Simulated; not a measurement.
InGa₃As₂P₂ (interface cell)

```xyz
24
Lattice="3.9973 0.0000 0.0000 0.0000 3.9973 0.0000 0.0000 0.0000 33.9180" Properties=species:S:1:pos:R:3 pbc="T T T"
Ga    0.0000    0.0000   33.8264
As    1.9986    0.0000    1.3181
Ga    1.9986    1.9986    2.7263
As    0.0000    1.9986    4.1370
Ga    0.0000    0.0000    5.5476
As    1.9986    0.0000    6.9579
Ga    1.9986    1.9986    8.3689
As    0.0000    1.9986    9.7796
Ga    0.0000    0.0000   11.1906
As    1.9986    0.0000   12.6016
Ga    1.9986    1.9986   14.0149
As    0.0000    1.9986   15.4103
In    0.0000    0.0000   17.0519
P     1.9986    0.0000   18.5888
Ga    1.9986    1.9986   19.8861
P     0.0000    1.9986   21.1815
In    0.0000    0.0000   22.7173
P     1.9986    0.0000   24.2531
Ga    1.9986    1.9986   25.5484
P     0.0000    1.9986   26.8444
In    0.0000    0.0000   28.3802
P     1.9986    0.0000   29.9157
Ga    1.9986    1.9986   31.2096
P     0.0000    1.9986   32.5189
```

Theory: DFT r2SCAN, scalar-relativistic, plane waves, PAW.

In a PAW calculation such maps are meaningful between the atoms, not at the nuclei.

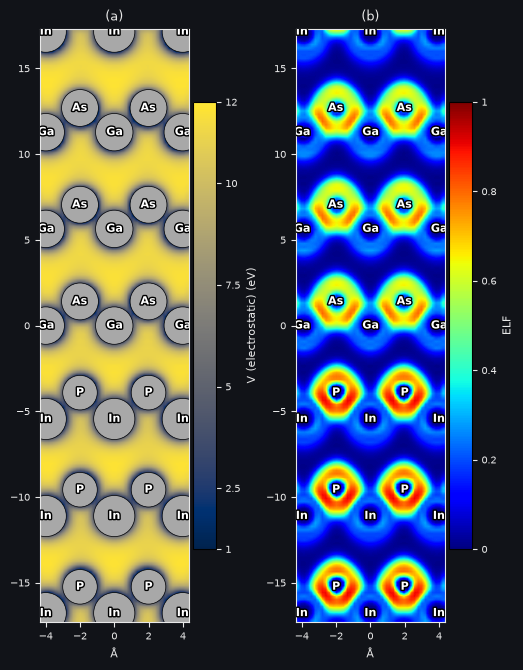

Figure 1. (a) electrostatic potential energy of an electron; (b) ELF on the (010) plane of the calculation cell. Grey discs cover the atomic cores in the potential map.

Q: What do the fields say about this system?

A: Atoms in the plane: Ga, As, In and P. Ga–As (2.45 Å): the ELF peaks at about 0.80 between the atoms (localised, covalent bonding). In–P (2.52 Å): the ELF peaks at about 0.90 in the valence shell of P, 0.9 Å from its nucleus, and is about 0.55 at the midpoint. Outside the cores the potential energy rises away from the atoms and is highest about 2.3 Å from the nearest atoms; its zero is arbitrary.

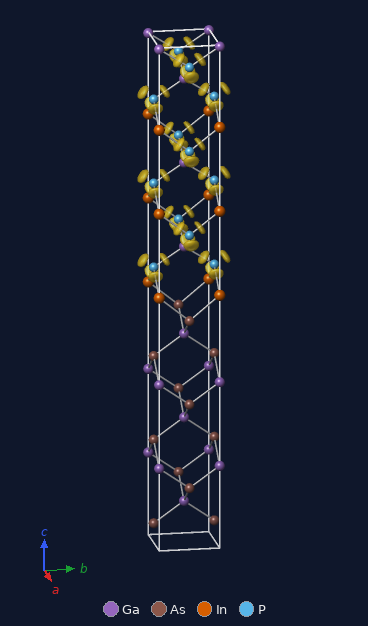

Figure 2. Isosurface of the ELF at 0.85 (yellow), seen slightly off an axis. Core shells and regions of very low density are left out. Sticks mark near contacts.

Q: Identify the bonds, lone pairs and shells in this picture.

A: At this value the surface marks out 14 lobes of the valence shell of P pointing towards Ga (polar bonds) and ten lobes of the valence shell of P pointing towards In (polar bonds), counted in one cell of 24 atoms. Any copies at cell faces, edges or corners count once.


Ga–P (2.38 Å): the ELF peaks at about 0.90 in the valence shell of P, 0.9 Å from its nucleus, and is about 0.80 at the midpoint. Ga–As (2.44 Å): the ELF peaks at about 0.80 between the atoms: a covalent bond.

Q: Does the calculation give a band gap?

A: It is gapped, with a Kohn–Sham gap of 1.1 eV on the k-point mesh (the band edges may lie off the mesh, which would make the gap smaller).

Run time: the r2SCAN single point behind this (24 atoms in its input) needed 63 s (wall time) on 4 threads of Intel Xeon Platinum 8488C (Sapphire Rapids), with a peak memory of 3.6 GiB. Command: `dft run input.yaml --threads 4 --pin off --max-ram 11264MiB --backend cpu --events-out ev --progress --plain --runs-dir out`. The host was shared, so the time is rough. The program was a development build.
